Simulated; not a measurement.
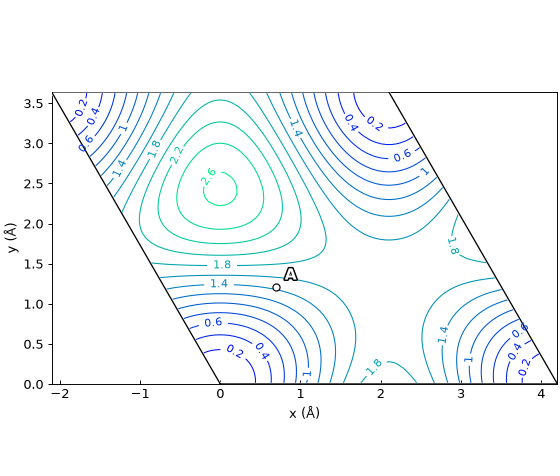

A bilayer of two InP sheets of the honeycomb type, the upper one turned by 180 degrees about the normal (4 atoms in the cell). The upper layer of a bilayer is slid over the lower one; relaxed at each slide: nothing; the origin of the map has P4 above In1; the distance between the facing planes is held at 4.31 Å. Places are given modulo a cell vector. The map is drawn in real space over the plane of the slide. The scan uses a 9 × 9 grid; 19 points were computed and 62 follow by symmetry. All energies are given in meV/Å² relative to the lowest grid point. At a held distance the lowest stacking need not be the one that binds best once the distance relaxes. Method: DFT PBE+D3(BJ), scalar-relativistic, plane waves, PAW. Settings: cutoff 420 eV, k-mesh 9×9×1, gaussian smearing 0.05 eV, no spin polarisation.

In the figure: contour lines labelled in meV/Å², the outline of one cell of the plane, the point A. Between grid points the surface is interpolated.

Is A at rest? If not, where is it pushed?

A, at (3/9, 3/9) of the cell vectors, is not a stationary point. The computed force is 0.02 eV/Å in the plane, pointing down in the picture (components −0.004 and −0.020 eV/Å, for the cell of 15.30 Å², or 1.3 meV/Å² for each Å).

PAW datasets: the set soft_1.

Timing: the run behind this (4 atoms in its input) needed 7.1 min on one thread of Arm Neoverse V2. Launch command: `dft run input.yaml --threads 1 --pin off --max-ram 3072MiB --backend cpu --events-out ev --progress --plain --runs-dir out`. The host was shared, so the time is rough. The program was a development build.
